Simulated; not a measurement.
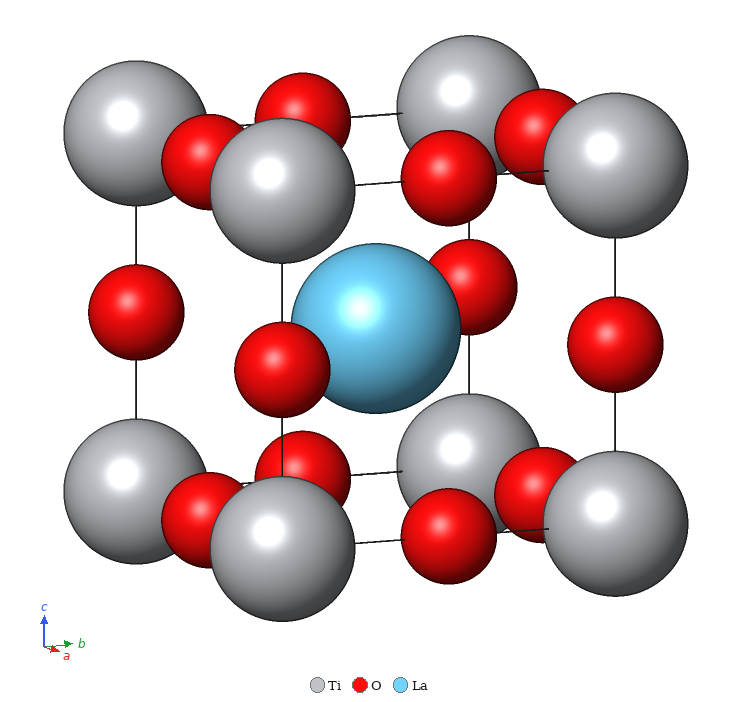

Spheres-only representation of a periodic structure, projected slightly off an axis. The lines enclose the simulation cell; boundary atoms appear with their images.

```
CELL_PARAMETERS angstrom
4.13065 0.00000 0.00000
0.00000 4.13065 0.00000
0.00000 0.00000 4.13065
ATOMIC_POSITIONS crystal
Ti 0.00000 0.00000 0.00000
O 0.50000 0.00000 0.00000
O 0.00000 0.50000 0.00000
O 0.00000 0.00000 0.50000
La 0.50000 0.50000 0.50000
```

Level of theory and settings: DFT, PAW plane waves, r2SCAN, an energy cutoff of 500 eV, 6×6×6 k-mesh, Fermi-Dirac smearing of 0.068 eV, collinear spins. The state is ferromagnetic. The pressure of the cell is -20 GPa.

> State the Bader charges by element.

La +2.11 e; Ti +2.08 e; O -1.40 e.

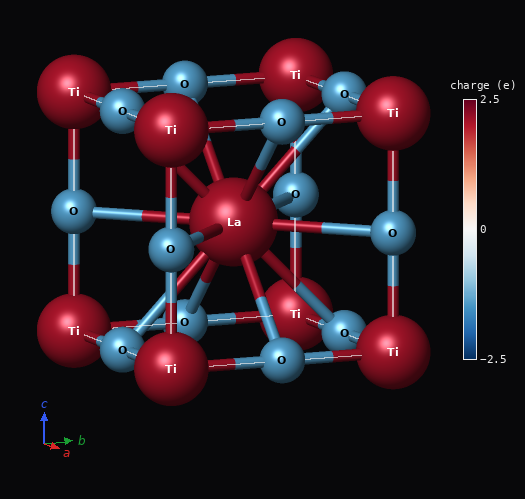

The atoms coloured by those charges.

The model is a generated cell, made by putting these elements into a known structure type (the compound may or may not exist in this form); its atoms and cell weren't optimised. It went into a calculation with the program.

At this level of theory the cell isn't at rest (stretched, at -20 GPa), so its distances can differ from those at equilibrium, the more so the softer the solid, and its magnetic state may change on relaxation.

Run time: the run behind this (5 atoms in its input) took 52 s on one thread (processor not recorded). The program was a development build.
